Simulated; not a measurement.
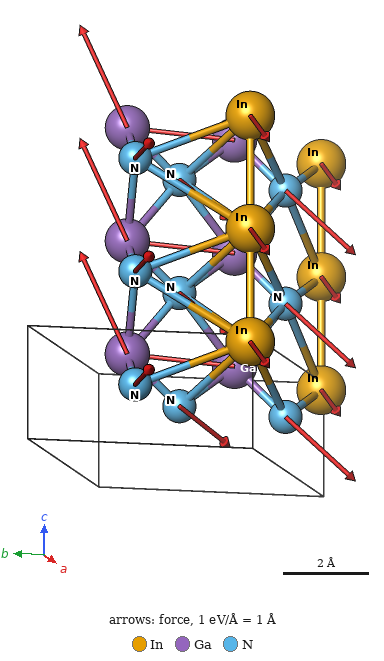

Starting geometry of a crystal of InGa2N3 (built on the YB2Ru3-191 type type) with the computed forces as red arrows. The picture is a ball-and-stick view of the cell of the calculation, repeated 1 × 1 × 3 with one cell outlined, seen from a free direction.

Case: shaken.

Theory: DFT, PBEsol, plane waves, PAW.

Input
```yaml
crystal:
  lattice:
    - [5.4962223121, 0.052562957, -0.0148784801]
    - [-2.7025903, 4.7179986101, -0.0007077164]
    - [-0.0074438384, -0.0047065549, 2.7441865759]
  atoms:
    - { symbol: In, position: [-0.0020674622, 0.0102997164, -0.0604163919] }
    - { symbol: Ga, position: [0.3676403601, 0.6736606693, -0.0669044616] }
    - { symbol: Ga, position: [0.6560437765, 0.2881073966, -0.0190989797] }
    - { symbol: "N", position: [0.5117195061, 0.0159312864, 0.4954670521] }
    - { symbol: "N", position: [0.0468951165, 0.5368766369, 0.5397993337] }
    - { symbol: "N", position: [0.4836727762, 0.4788798286, 0.537921537] }
kpoints:
  mp_grid: { grid: [6, 6, 6] }
hamiltonian:
  xc: pbesol
scf:
  occupations: { method: fermi_dirac, width: 0.05 }
relax:
  f_tol: 0.01
  cell: {}
  max_steps: 120
output:
  write_density: true
  write_potential: true
  elf: true
  volumetric_format: npy
```

Launched with:
```bash
dft run input.yaml --threads 2 --pin off --max-ram 2211MiB --backend cpu --events-out ev --progress --plain --runs-dir out
```

> What follows when this structure is relaxed?

It isn't relaxed: the largest force vector, on Ga atoms, is 2.70 eV/Å. The final displacements have little in common with the starting forces (cosine between the two patterns 0.25). The largest move relative to the cell is that of N5, 1.69 Å roughly along [0 1 3]. By element the largest moves are N 1.69 Å, In 1.53 Å, Ga 0.79 Å. The volume changes by +5.8 %, with a 5.496 → 5.705 Å (+3.8 %), b 5.437 → 4.670 Å (−14.1 %), c 2.744 → 3.279 Å (+19.5 %), β 90.3° → 106.7°, γ 119.3° → 114.2°. Some distances before and after: In1–N5 3.197 → 5.928 Å, In1–N6 3.332 → 5.954 Å, In1–N5 (another image) 4.705 → 2.130 Å, In1–N5 (another image) 3.176 → 5.103 Å. New near contacts form: In1–N5 (4.70 → 2.13 Å). Near contacts open: Ga2–N4 (2.03 → 3.81 Å), Ga2–N5 (2.28 → 3.81 Å), Ga3–N6 (2.30 → 3.81 Å). Bond angles that change, for instance: Ga2–N4–Ga3 174.3° → 112.9°, Ga2–N6–Ga3 166.1° → 112.9°, N4–Ga2–N6 143.6° → 108.6°. The space group (tolerance 0.01 Å) goes from P1 (No. 1) to Imm2 (No. 44). The energy falls by 1255 meV per atom in 19 accepted moves (22 points after the start). Largest force component: 2.6 eV/Å at the start, 0.0011 eV/Å at the end. Pressure: 9.67 GPa at the start and 0.01 GPa at the end. The SCF was repeated 3 times at an unchanged geometry on a basis and grid sized afresh for the cell, which shifted the energy by 38.3 meV per atom at most.

The PBEsol relaxation behind this (6 atoms in its input) needed 9.2 min on 2 threads of Intel Xeon at 2.7 GHz, with a peak memory of 0.57 GiB. The host was shared, and the program was a development build.
